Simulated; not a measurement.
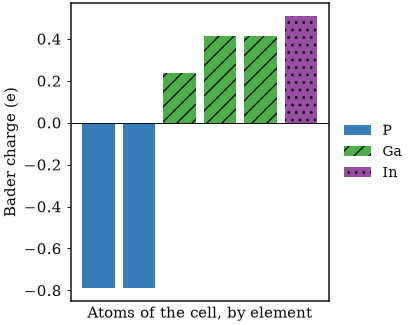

Describe the figure.

Bader charges of the atoms (positive: electrons lost). System: InGa₃P₂, space group P-3m1, 6 atoms in the cell. Method: DFT PBE, scalar-relativistic, plane waves, PAW, no spin polarisation, 12×12×6 k mesh, 420 eV cutoff, Gaussian smearing of 0.1 eV.

The Bader charges are In +0.51 e, Ga from +0.24 to +0.42 e and P −0.79 e. Summed over the cell, Ga gives up most (1.1 e) and P takes most (1.6 e).

The structure is an invented one, so it need not be a known or stable phase.

The PBE single point behind this (6 atoms in its input) took 2.6 min (wall time) on one thread of Arm Neoverse V2, with a peak memory of 0.86 GiB. The host was shared, so the time is rough. The program was a development build.
